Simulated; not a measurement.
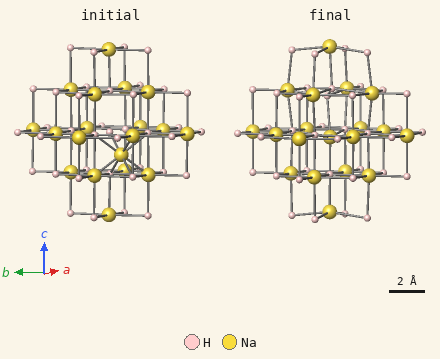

The structure of a defect cell of composition H$_{33}$Na$_{32}$ (cell charge +1) before (left) and after (right) a relaxation, at one scale.

Style: ball-and-stick. Shown: the atoms within 5.8 Å of the atom that moves most (axes of the cell of the calculation (origin shifted)), from a free direction.

These are results of DFT, PBEsol, PAW, plane waves, not measurements. Settings: plane-wave cutoff 420 eV; k-point mesh 1 × 1 × 1; mesh shifted by (0.25, 0.25, 0.25); no spin polarisation; atoms relaxed in a fixed cell; force threshold 0.03 eV/Å; at most 80 steps.

Q: Describe what moved and what it gained.

A: After 18 geometry steps the energy has fallen by 6.330 eV per cell of the calculation. Largest force component: 1.6 eV/Å at the start, 0.0064 eV/Å at the end. An H atom moves most: 2.11 Å roughly along +c. By element the largest moves are H 2.11 Å, Na 1.88 Å. The cell doesn't change. Some distances before and after: H–Na 2.063 → 3.979 Å, H–Na 3.988 → 2.366 Å, H–H 2.383 → 0.767 Å, Na–Na 2.065 → 3.364 Å. New near contacts form: H–H (2.38 → 0.77 Å), H–Na (3.41 → 2.39 Å), H–Na (3.42 → 2.40 Å), H–Na (3.97 → 2.37 Å). Near contacts open: H–Na (2.06 → 3.98 Å), Na–Na (2.04 → 3.24 Å), Na–Na (2.07 → 3.36 Å), Na–Na (2.11 → 3.24 Å). Bond angles that change, for instance: H–Na–H 71.9° → 169.3°, Na–H–Na 126.9° → 180.0°, Na–H–Na 125.0° → 171.9°.

Limits of the set-up: the cell is charged, on a uniform background, and energies carry no finite-size correction.

The run behind this (65 atoms in its input, 3 SCF iterations) took 81 s (wall time) on 7 threads of Arm Neoverse V2. Command: `dft run in.yaml --threads 7 --pin off --max-ram 13300MiB --runs-dir r --events-out ev --progress --plain`. The host was shared, so the time is rough. The program was a development build.
